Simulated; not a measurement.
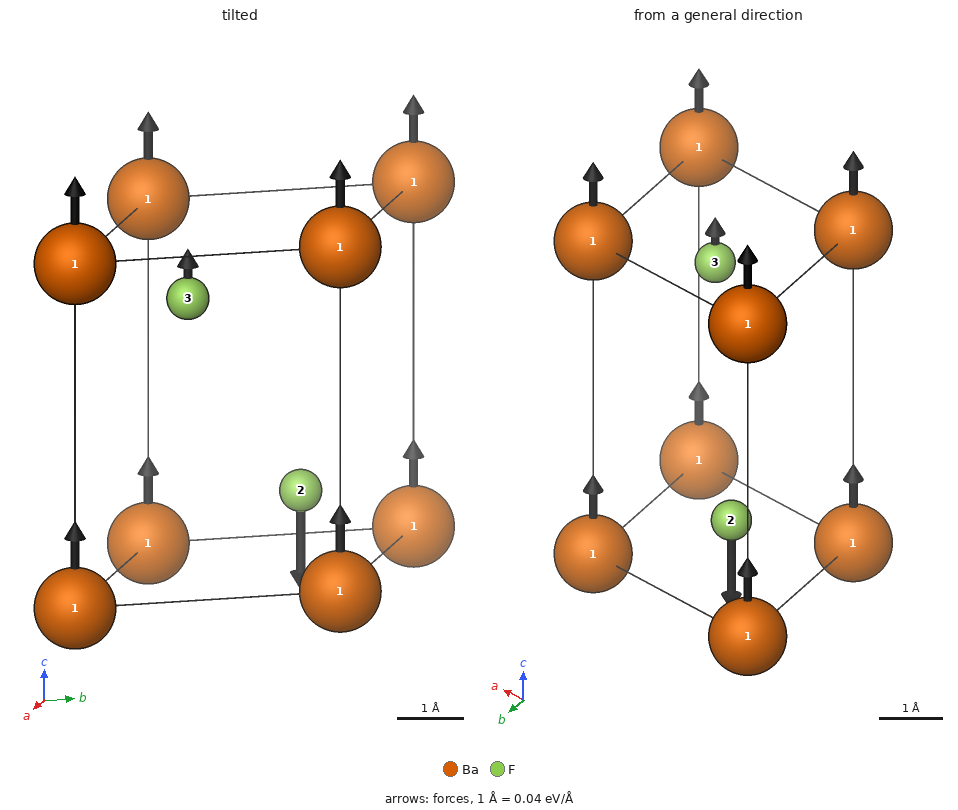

A spheres-only rendering, viewed slightly off an axis and from a general direction. The edges of the simulation cell are marked. The arrows are the computed forces on the atoms.

System: BaF₂. The calculation used DFT PBE, scalar-relativistic, plane waves, PAW, with E_cut = 420 eV, 10×10×6 k-mesh, Gaussian smearing of 0.05 eV, no spin polarisation.

> Are the atoms in equilibrium?

No. The atoms still feel forces of up to about 0.051 eV/Å, above a usual threshold of 0.01 to 0.03 eV/Å.

> On which atom is the force largest?

F2, about 0.051 eV/Å.

> How large is the mean force on each element?

Mean magnitudes: about Ba 0.032 eV/Å, F 0.035 eV/Å.

Origin of the cell: a structure type filled with these elements by a generator (whether the compound takes this form wasn't checked). The cell was then strained or its atoms displaced on purpose. A calculation with the program used it as input.

The PBE single point behind this (3 atoms in its input) took 1.7 s on 2 threads of AMD EPYC 9R45 (Zen 5), with a peak memory of 0.48 GiB. The host was shared, so the time is rough. The program was a development build.
